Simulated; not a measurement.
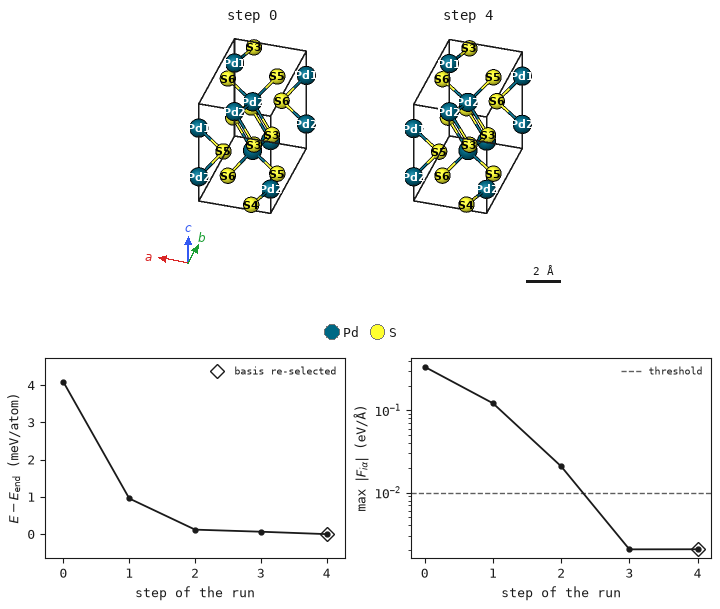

First and last geometry of a relaxation of crystalline PdS₂ (built on the SiS2-72 type type), with the history of the run. Style: ball-and-stick. Shown: the conventional cell (2 times the calculation's cell), from a free direction. Lengths and directions refer to the drawn axes.

Computed with an electronic-structure code, DFT, r2SCAN+rVV10, plane waves, PAW. Set-up: plane-wave cutoff 500 eV; k-point mesh 6 × 6 × 6; occupations fermi dirac; smearing width 0.03 eV; no spin polarisation; cell and atoms relaxed; force threshold 0.01 eV/Å; at most 120 steps.

Read the history and describe the run.

Answer. It converged. The largest moves relative to the cell, 0.027 Å, are those of S3, S4, S5 and S6. S4 goes roughly along [3 1 0]. Pd stays in place. The drawn cell changes as follows: a 4.541 → 4.612 Å (+1.6 %), b 7.353 → 7.342 Å (−0.1 %), c 7.093 → 7.032 Å (−0.9 %); the volume changes by +0.5 %. Near-neighbour distances that change, for instance: Pd1–S3 2.322 → 2.340 Å, S3–S4 2.063 → 2.052 Å. Bond angles that change, for instance: S3–Pd1–S4 80.4° → 82.6°, Pd1–S3–Pd2 99.6° → 97.4°, S3–Pd1–S5 106.1° → 103.9°. The space group stays Ibam (No. 72). The energy falls by 4.1 meV per atom in 3 accepted moves (4 points after the start). Largest force component: 0.34 eV/Å at the start, 0.002 eV/Å at the end. The pressure goes from 1.35 to 0.01 GPa. At 1 point the geometry stayed and the basis and grid were re-selected for the new cell (energy shift of 0.1 meV per atom at most each time). The run took 84 s on 2 threads of Arm Neoverse V1, on a shared host, peak memory 1 GiB.
